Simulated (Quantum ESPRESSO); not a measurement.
# Energy of PtS along an even scaling of the cell

System: PtS (Fm-3m, 2 atoms in the cell).
Method: Kohn-Sham DFT of a periodic cell, PBE, SSSP 1.3 efficiency PBE, no spin polarisation (Quantum ESPRESSO 7.5).

The 7 runs differ only in the geometry, by an even scaling of the cell at fixed fractional positions. The structure was built on a prototype by a generator; it need not be a known phase.

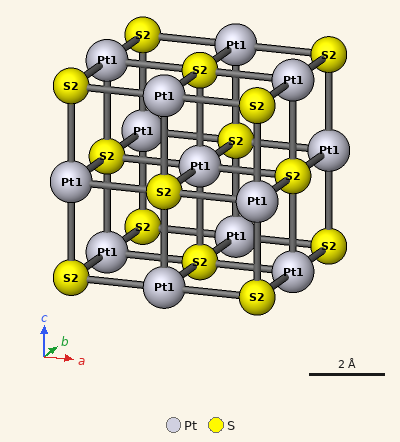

Figure 1. The structure of run 4 (ball-and-stick view of the cell 4 times as large as that of the calculation, set on its symmetry axes, seen slightly off an axis; atoms are numbered from 1 in the order of the input).

### Input of run 4
```
&CONTROL
  calculation = 'scf'
  prefix = 'pwscf'
  outdir = './tmp'
  pseudo_dir = './pseudo'
  tprnfor = .true.
  tstress = .true.
  disk_io = 'low'
/
&SYSTEM
  ibrav = 0
  nat = 2
  ntyp = 2
  ecutwfc = 55
  ecutrho = 440
  nbnd = 18
  occupations = 'smearing'
  smearing = 'fd'
  degauss = 0.00367493
/
&ELECTRONS
  conv_thr = 4d-10
  electron_maxstep = 120
  mixing_beta = 0.5
/
ATOMIC_SPECIES
Pt   195.0840 pt_pbe_v1.4.uspp.F.UPF
S     32.0600 s_pbe_v1.4.uspp.F.UPF
CELL_PARAMETERS angstrom
   0.0000000000    2.6675501800    2.6675501800
   2.6675501800    0.0000000000    2.6675501800
   2.6675501800    2.6675501800    0.0000000000
ATOMIC_POSITIONS crystal
Pt     0.5000000000    0.5000000000    0.5000000000
S      0.0000000000    0.0000000000    0.0000000000
K_POINTS automatic
9 9 9 0 0 0
```

### File pp_density.in of run 4
```
&INPUTPP
  prefix = 'pwscf'
  outdir = './tmp'
  filplot = 'density.dat'
  plot_num = 0
/
&PLOT
  nfile = 1
  filepp(1) = 'density.dat'
  iflag = 3
  output_format = 6
  fileout = 'density.cube'
/
```

### File pp_potential.in of run 4
```
&INPUTPP
  prefix = 'pwscf'
  outdir = './tmp'
  filplot = 'potential.dat'
  plot_num = 11
/
&PLOT
  nfile = 1
  filepp(1) = 'potential.dat'
  iflag = 3
  output_format = 6
  fileout = 'potential.cube'
/
```

Command:
```bash
OMP_NUM_THREADS=1 pw.x -in pw.in > pw.out
OMP_NUM_THREADS=1 pp.x -in pp_density.in > pp_density.out
OMP_NUM_THREADS=1 pp.x -in pp_potential.in > pp_potential.out
```

Lattice vectors (Å) and fractional positions of run 4:
```
   0.000000    2.667550    2.667550
   2.667550    0.000000    2.667550
   2.667550    2.667550    0.000000
Pt  0.500000  0.500000  0.500000
S   0.000000  0.000000  0.000000
```

Run 3 has the same physical settings and fractional positions; its lattice vectors (Å) are:
```
   0.000000    2.649647    2.649647
   2.649647    0.000000    2.649647
   2.649647    2.649647    0.000000
```

### Results, with one run withheld

| run | volume per atom (Å³) | free energy per atom, from the lowest run given (meV) | pressure (GPa) |
| --- | --- | --- | --- |
| 1 | 17.843 | 0.00 | −12.01 |
| 2 | 18.223 | 30.31 | −13.70 |
| 3 | 18.602 | ? | ? |
| 4 | 18.982 | 101.55 | −16.39 |
| 5 | 19.361 | 141.47 | −17.44 |
| 6 | 19.741 | 183.69 | −18.33 |
| 7 | 20.121 | 227.86 | −19.08 |

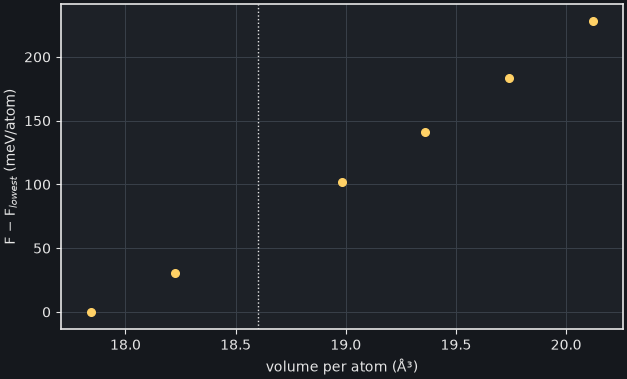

Figure 2. Free energy per atom of the runs given; the dotted line marks run 3.

Estimate the energy of run 3 from the others.

A cubic polynomial in V^(−2/3) (the Birch–Murnaghan form), fitted to the 6 runs given, misses them by at most 0.03 meV per atom. With x = V^(−2/3) − 0.14036 Å⁻², it reads F = 105.11 − 20833 x + 5.6626e+05 x² + 3.3531e+06 x³ (meV per atom). At run 3 it gives 64.29 meV per atom, and the run itself gives 64.33. The slope of the fit gives a pressure −dF/dV of −15.08 GPa there, and the run prints −15.15 GPa. The two needn't agree exactly: the fit is approximate, and the printed stress carries an error of its own. The fit has no minimum inside this range.

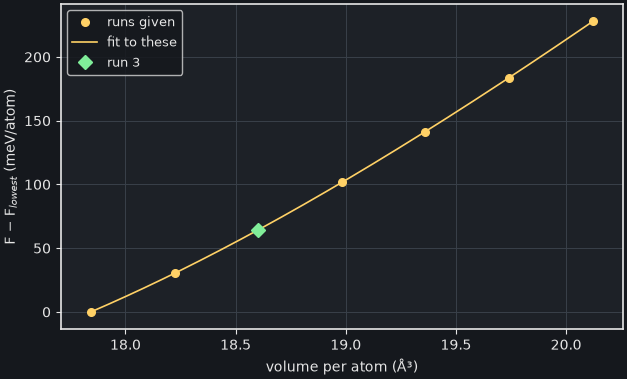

Figure 3. The fit and the withheld run.

### Some lines of the output (run 3)
```
[...]
     number of k points=    35  Fermi-Dirac smearing, width (Ry)=  0.0037
     total energy              =    -234.12712641 Ry
     total energy              =    -234.54795932 Ry
     total energy              =    -234.76618892 Ry
     total energy              =    -234.76801564 Ry
     total energy              =    -234.76809921 Ry
     total energy              =    -234.76811941 Ry
     total energy              =    -234.76812090 Ry
     total energy              =    -234.76812098 Ry
     the Fermi energy is    12.1604 ev
!    total energy              =    -234.76812098 Ry
     The total energy is F=E-TS. E is the sum of the following terms:
     Computing stress (Cartesian axis) and pressure
          total   stress  (Ry/bohr**3)                   (kbar)     P=     -151.48
```

Notes on the run: negative rho. Spin–orbit coupling is left out, which matters for Pt.

Run times: 7 timed runs behind this (PBE single point; inputs of 2 atoms) needed 27 to 30 s of wall time each (median 28 s), on one thread of Arm Neoverse V1. The hosts were shared with other jobs.
